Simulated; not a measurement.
# Geometry relaxation of Mo (part 3 of 3)

The same run, continued: Mo (P6₃/mmc, 2 atoms in the cell); DFT, LDA, PAW with the program's default frozen-core files, scalar-relativistic, no spin polarisation; cutoff 420 eV, 16×16×9 k-mesh, Fermi–Dirac smearing of 0.05 eV. The structure was built on a prototype by a generator; it need not be a known phase. Its volume is 0.98 times that of the source entry. It belongs to a series of runs on one base structure; here: hcp relaxed under pressure, PAW files.

Geometry of the input (Å; fractional positions):
```
2.7602  0.0000  0.0000
-1.3801  2.3904  0.0000
0.0000  0.0000  4.4716
Mo 0.3333  0.6667  0.2500
Mo 0.6667  0.3333  0.7500
```

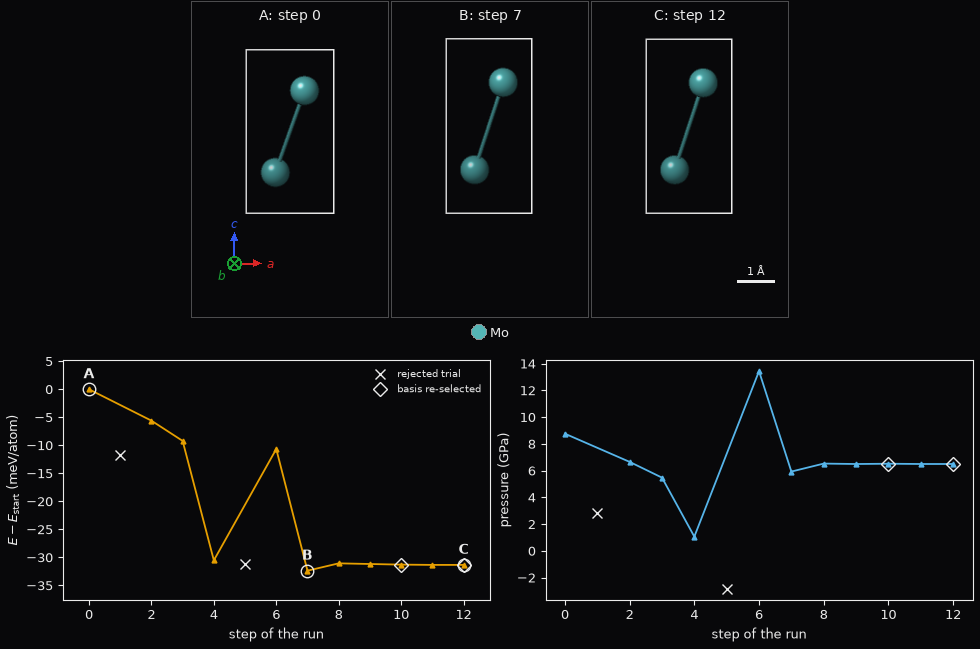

Fig. 1: Frames of the relaxation (ball-and-stick view of the cell of the calculation, along the b axis) above the curves, on which the letters mark them (the first geometry is step 0 here and step 1 in the log).

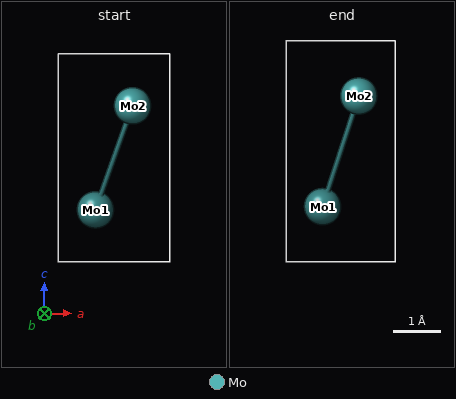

Fig. 2: Before (left) and after (right) the relaxation, at one scale (ball-and-stick view of the cell of the calculation, along the b axis). The energy falls by 31.3 meV per atom in 10 geometry steps. All forces vanish by symmetry, so only the cell relaxes. The pressure goes from 8.76 to 6.50 GPa. The line search rejected the trial steps at points 1, 5 (counted from 0) and went back. 1 further SCF at an unchanged geometry re-selected the plane-wave basis for the new cell. No atom moves by more than 0.005 Å relative to the cell. The volume changes by +1.4 %, with a = b 2.760 → 2.697 Å (−2.3 %), c 4.472 → 4.751 Å (+6.3 %). Distances before and after: Mo1–Mo2 2.746 → 2.840 Å, Mo1–Mo1 2.760 → 2.697 Å. The space group stays P6_3/mmc (No. 194). The energy change given includes the shifts at the re-selections in mid-walk, which come without any move. A last SCF at the same geometry on a re-selected plane-wave basis shifts the energy by next to nothing (0.0 meV per atom). (Atoms are counted from 1 in the order of the input.)

```
basis re-selected at this cell: Δ(F+E_penalty+E_count) = -4.548e-7 eV, ΔP = -0.000 GPa vs the last step (what re-selecting the basis moved, of the pressure what is left beyond the Pulay correction that the steps carried, after the strain that the cell walked since its last selection, with what the two solves' SCF thresholds leave and, on support functions, any second-order correction that the steps lacked; it is no measure of the basis error at this ecutwfc). This SCF's stress stands 2.66e-4 GPa from its target on what of the cell is left free (relax.cell.stress_tol is 3.00e-2 GPa) and its largest allowed force component is 3.47e-17 eV/Å (relax.f_tol is 5.00e-3 eV/Å): within both
SCF converged after 7 iterations
Free energy (F): -9684.822787 eV
Harris-Foulkes:  -9684.822787 eV  (|F-HF|=1.82e-12)
Internal energy: -9684.803595 eV  (E = F + TS)
E sigma→0 (E₀):  -9684.813191 eV
Entropy (-TS):   -0.019192 eV (-9.596 meV/atom)
Fermi energy:    21.597664 eV
--- Per-component energies (eV) ---
  E_band       = -83.669258
  E_kinetic    = 888.447241
  E_local      = -1526.794720  (includes V_loc(G=0)·N_el)
  E_nonlocal   = 297.549469
  E_hartree    = 506.308898
  E_xc         = -366.376761
  E_vxc        = -459.338920  (∫ρ·V_xc dr)
  E_paw        = -6179.722404  (= ΣΔE_a)
  E_vpaw       = -296.150182  (= ΣTr[D̂ρ^β])
  E_aug_tail   = 0.000060  (compensation charges beyond the density's cutoff)
  E_ewald      = -3305.161010
  E_core_change = 0.945632  (= ΣΔE_core)
  E_smearing   = -0.019192  (= −TS)
  E_closure    = 0.000000  (closes the sum)
  Σ components = -9684.822787   (vs F -9684.822787, Δ=0.00e0)
--- Forces (eV/Å), atoms counted from 1 ---
  atom   1  Mo    -0.00000000    -0.00000000    -0.00000000
  atom   2  Mo     0.00000000     0.00000000     0.00000000
  max |Σ_I F_I| component: 4.63e-18 eV/Å
--- Stress (GPa, compression-positive) ---
        6.499951       0.000000       0.000000
        0.000000       6.499951      -0.000000
        0.000000      -0.000000       6.500266
  P = ⅓ Tr σ = 6.5001 GPa (65.001 kbar)
--- Band table (eV; the first three rows and the last of 150) ---
  k-point 0: bands = ["-39.1075", "-38.8865", "-13.8647", "-12.4934", "-12.3595", "-12.3595", "-12.2216", "-12.2216", "14.5427", "16.5533", "19.7634", "20.8182", "20.8182", "21.3924", "21.3924", "22.5256", "23.0709", "23.0709"]
  k-point 1: bands = ["-39.1010", "-38.8933", "-13.8259", "-12.5377", "-12.3554", "-12.3554", "-12.2257", "-12.2257", "14.6667", "16.5747", "19.7158", "20.7976", "20.7976", "21.3444", "21.3444", "22.2144", "23.1838", "23.1838"]
  k-point 2: bands = ["-39.0821", "-38.9128", "-13.7133", "-12.6639", "-12.3435", "-12.3435", "-12.2378", "-12.2378", "15.0196", "16.6210", "19.5969", "20.7610", "20.7610", "21.2186", "21.2186", "21.4494", "23.4859", "23.4859"]
  k-point 149: bands = ["-38.7032", "-38.7002", "-13.5997", "-13.5970", "-13.3562", "-13.3042", "-12.7248", "-12.7096", "18.0326", "18.1063", "18.7772", "19.0139", "20.3578", "20.4624", "21.9459", "22.2089", "25.3001", "25.4847"]
--- Relaxed structure (11 steps of the walk, 9 accepted, 2 SCFs on fresh bases) ---
  F+E_penalty+E_count = -9684.82278698 eV   max|allowed force component| = 3.469e-17 eV/Å   (the final SCF, on the basis selected at the relaxed cell)
  cell:  # Å, volume = 29.9252 Å³
    - [2.6968014859267107, -2.820402743311126e-11, -7.168264456045134e-36]
    - [-1.34840074293893, 2.335498595790256, -1.2710193537803316e-32]
    - [-1.161258866731464e-35, -2.3782581590660383e-32, 4.7512546418997434]
  atoms:
    - { symbol: Mo, position: [0.3333333333333333, 0.6666666666666666, 0.25] }
    - { symbol: Mo, position: [0.6666666666666667, 0.3333333333333333, 0.75] }
```

File v_z.tsv
```
# z_ang	v_es[eV]	v_tot[eV]
# format = dft-planar-average/11
# xc	lda
# density_cutoff_ev	1680
# datasets	Mo=:simpson_from_first_knot:soft:shift=-1654400
# lattice	2.696801486	-0.000000000	-0.000000000
# lattice	-1.348400743	2.335498596	-0.000000000
# lattice	-0.000000000	-0.000000000	4.751254642
# sites	2
# site	42	0.000000000	1.556999064	1.187813660
# site	42	1.348400743	0.778499532	3.563440981
0.000000	2.061657e1	9.733505e0
0.148477	1.995098e1	8.899290e0
0.296953	1.773997e1	6.165266e0
0.445430	1.389261e1	1.445027e0
0.593907	8.941702e0	-4.628718e0
0.742384	3.815234e0	-1.093224e1
0.890860	-5.669644e-1	-1.631122e1
1.039337	-3.499213e0	-1.988104e1
1.187814	-4.529555e0	-2.112488e1
1.336290	-3.499213e0	-1.988104e1
1.484767	-5.669644e-1	-1.631122e1
1.633244	3.815234e0	-1.093224e1
1.781720	8.941702e0	-4.628718e0
1.930197	1.389261e1	1.445027e0
2.078674	1.773997e1	6.165266e0
2.227151	1.995098e1	8.899290e0
2.375627	2.061657e1	9.733505e0
2.524104	1.995098e1	8.899290e0
2.672581	1.773997e1	6.165266e0
2.821057	1.389261e1	1.445027e0
2.969534	8.941702e0	-4.628718e0
3.118011	3.815234e0	-1.093224e1
3.266488	-5.669644e-1	-1.631122e1
3.414964	-3.499213e0	-1.988104e1
3.563441	-4.529555e0	-2.112488e1
3.711918	-3.499213e0	-1.988104e1
3.860394	-5.669644e-1	-1.631122e1
4.008871	3.815234e0	-1.093224e1
4.157348	8.941702e0	-4.628718e0
4.305825	1.389261e1	1.445027e0
4.454301	1.773997e1	6.165266e0
4.602778	1.995098e1	8.899290e0
```

Trajectory as extended XYZ (Å, eV, eV/Å), 13 frames, from step=1 to step=13
```
2
Lattice="2.7602 0.0000 0.0000 -1.3801 2.3904 0.0000 0.0000 0.0000 4.4716" Properties=species:S:1:pos:R:3:forces:R:3 step=1 energy=-9684.76012 pressure_GPa=8.76
Mo    0.0000    1.5936    1.1179    0.0000   0.0000   0.0000
Mo    1.3801    0.7968    3.3537    0.0000   0.0000   0.0000
2
Lattice="2.7745 0.0000 0.0000 -1.3872 2.4028 0.0000 0.0000 0.0000 4.5190" Properties=species:S:1:pos:R:3:forces:R:3 step=2 energy=-9684.78353 pressure_GPa=2.83 accepted=F
Mo    0.0000    1.6018    1.1297    0.0000   0.0000   0.0000
Mo    1.3872    0.8009    3.3892    0.0000   0.0000   0.0000
2
Lattice="2.7633 0.0000 0.0000 -1.3816 2.3931 0.0000 0.0000 0.0000 4.4947" Properties=species:S:1:pos:R:3:forces:R:3 step=3 energy=-9684.77131 pressure_GPa=6.66
Mo    0.0000    1.5954    1.1237    0.0000   0.0000   0.0000
Mo    1.3816    0.7977    3.3710    0.0000   0.0000   0.0000
2
Lattice="2.7609 0.0000 0.0000 -1.3804 2.3910 0.0000 0.0000 0.0000 4.5229" Properties=species:S:1:pos:R:3:forces:R:3 step=4 energy=-9684.77853 pressure_GPa=5.48
Mo    0.0000    1.5940    1.1307    0.0000   0.0000   0.0000
Mo    1.3804    0.7970    3.3921    0.0000   0.0000   0.0000
2
Lattice="2.7380 0.0000 0.0000 -1.3690 2.3712 0.0000 0.0000 0.0000 4.6871" Properties=species:S:1:pos:R:3:forces:R:3 step=5 energy=-9684.82116 pressure_GPa=1.07
Mo    0.0000    1.5808    1.1718    0.0000   0.0000   0.0000
Mo    1.3690    0.7904    3.5153    0.0000   0.0000   0.0000
2
Lattice="2.7039 0.0000 0.0000 -1.3520 2.3417 0.0000 0.0000 0.0000 4.9053" Properties=species:S:1:pos:R:3:forces:R:3 step=6 energy=-9684.82240 pressure_GPa=-2.83 accepted=F
Mo    0.0000    1.5611    1.2263    0.0000   0.0000   0.0000
Mo    1.3520    0.7806    3.6790    0.0000   0.0000   0.0000
2
Lattice="2.6724 0.0000 0.0000 -1.3362 2.3144 0.0000 0.0000 0.0000 4.7325" Properties=species:S:1:pos:R:3:forces:R:3 step=7 energy=-9684.78143 pressure_GPa=13.44
Mo    0.0000    1.5429    1.1831    0.0000   0.0000   0.0000
Mo    1.3362    0.7715    3.5494    0.0000   0.0000   0.0000
2
Lattice="2.6951 0.0000 0.0000 -1.3475 2.3340 0.0000 0.0000 0.0000 4.7679" Properties=species:S:1:pos:R:3:forces:R:3 step=8 energy=-9684.82485 pressure_GPa=5.93
Mo    0.0000    1.5560    1.1920    0.0000   0.0000   0.0000
Mo    1.3475    0.7780    3.5760    0.0000   0.0000   0.0000
2
Lattice="2.6975 0.0000 0.0000 -1.3487 2.3361 0.0000 0.0000 0.0000 4.7476" Properties=species:S:1:pos:R:3:forces:R:3 step=9 energy=-9684.82223 pressure_GPa=6.53
Mo    0.0000    1.5574    1.1869    0.0000   0.0000   0.0000
Mo    1.3487    0.7787    3.5607    0.0000   0.0000   0.0000
2
Lattice="2.6969 0.0000 0.0000 -1.3484 2.3356 0.0000 0.0000 0.0000 4.7505" Properties=species:S:1:pos:R:3:forces:R:3 step=10 energy=-9684.82246 pressure_GPa=6.50
Mo    0.0000    1.5571    1.1876    0.0000   0.0000   0.0000
Mo    1.3484    0.7785    3.5629    0.0000   0.0000   0.0000
2
Lattice="2.6969 0.0000 0.0000 -1.3484 2.3356 0.0000 0.0000 0.0000 4.7505" Properties=species:S:1:pos:R:3:forces:R:3 step=11 energy=-9684.82268 pressure_GPa=6.52
Mo    0.0000    1.5571    1.1876    0.0000   0.0000   0.0000
Mo    1.3484    0.7785    3.5629    0.0000   0.0000   0.0000
2
Lattice="2.6968 0.0000 0.0000 -1.3484 2.3355 0.0000 0.0000 0.0000 4.7513" Properties=species:S:1:pos:R:3:forces:R:3 step=12 energy=-9684.82279 pressure_GPa=6.50
Mo    0.0000    1.5570    1.1878    0.0000   0.0000   0.0000
Mo    1.3484    0.7785    3.5634    0.0000   0.0000   0.0000
2
Lattice="2.6968 0.0000 0.0000 -1.3484 2.3355 0.0000 0.0000 0.0000 4.7513" Properties=species:S:1:pos:R:3:forces:R:3 step=13 energy=-9684.82279 pressure_GPa=6.50
Mo    0.0000    1.5570    1.1878    0.0000   0.0000   0.0000
Mo    1.3484    0.7785    3.5634    0.0000   0.0000   0.0000
```

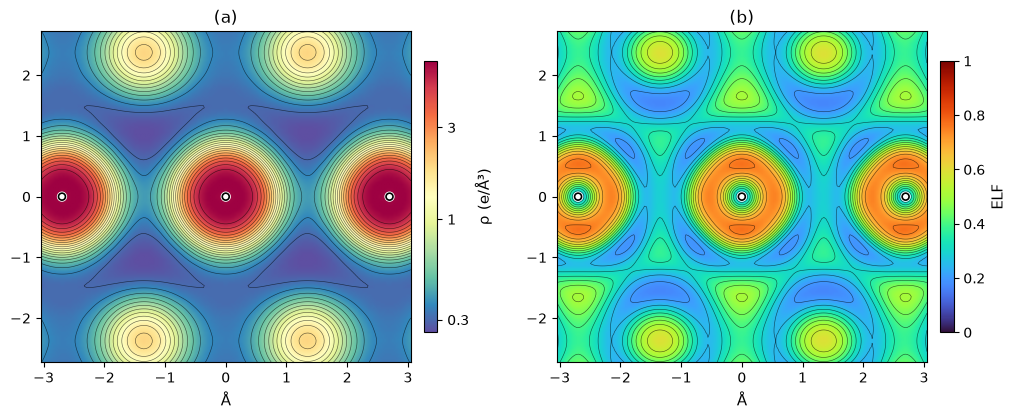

Fig. 3: (a) valence electron density; (b) ELF on the (010) plane of the conventional cell. Circles mark the nuclei in the plane (Mo). Atoms in the plane: Mo. Mo–Mo (2.70 Å): the density is about 0.4 e/Å³ at the midpoint; the ELF is about 0.30 at the midpoint; no shared electron pair. Away from the nuclei the density in this plane falls to 0.26 e/Å³ at its lowest. The strong features right at Mo lie inside the PAW spheres (semicore, d or f shells) and say nothing about bonding. In a PAW calculation such maps are meaningful between the atoms, not at the nuclei.

Timing: the run behind this (2 atoms in its input) took 50 s on one thread of Arm Neoverse V2, with a peak memory of 0.35 GiB. Command: `dft run input.yaml --threads 1 --pin off --max-ram 3584MiB --backend cpu --events-out ev --progress --plain --runs-dir out`. The host was shared, and the program was a development build.
